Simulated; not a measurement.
WSe₂: space group P-3m1 (No. 164), a = 3.315 Å, b = 3.315 Å, c = 6.519 Å, α = 90.00°, β = 90.00°, γ = 120.00°. Geometry: the structure of a calculation's input, shown in its standard cell. It was generated, so it need not be a known form of this composition. Forms under 0.4 % of the area are left out.

### Estimate the growth shape by the BFDH rule (face distance proportional to 1/d, absences counted).

The forms computed, by share of the surface:

```
 form  faces  d (Å)  share of area (%)
{001}      2  6.519               53.2
{100}      6  2.871               46.8
```

The crystal is plate-like. Widths along a, b and c stand as 1.00 : 1.00 : 0.38.

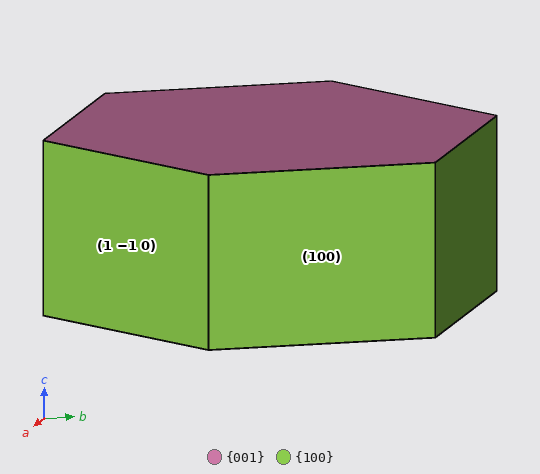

The computed shape, faces indexed. The rule is geometric and ignores bonding and growth conditions.

Time and hardware: the HSE06 single point behind this (3 atoms in its input) took 80 s of wall time on 4 threads (processor not recorded). The program was a development build.
